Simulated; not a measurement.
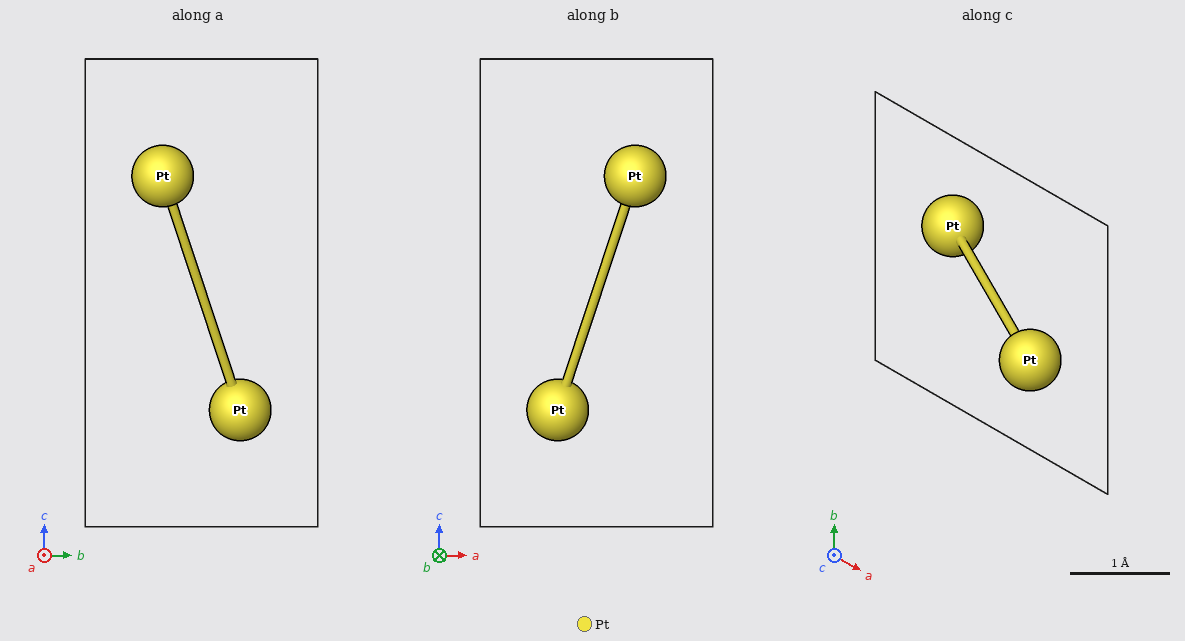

View along the a axis, along the b axis and along the c axis, drawn as a ball-and-stick model. Atoms at the boundary of the conventional unit cell (the box) are drawn once for each face, edge or corner they touch.

Lattice parameters: a = 2.733 Å, b = 2.733 Å, c = 4.763 Å, α = 90.00°, β = 90.00°, γ = 120.00°.

**Transcribe the picture into a table of Wyckoff sites.**

Space group P6_3/mmc (No. 194).
```
atom  site       x       y       z
  Pt    2c  0.3333  0.6667  0.2500
```

The model was built from a structure type filled with this element by a generator (whether the element takes this form wasn't checked). Earlier steps of the study may have refined or changed the cell and positions. The program was used for an electronic-structure calculation on it.

A run of the calculation behind this (2 atoms in its input) took 2 min of wall time on 2 threads of Arm Neoverse V1, with a peak memory of 1.6 GiB. The host was shared with other jobs. The program was a development build.
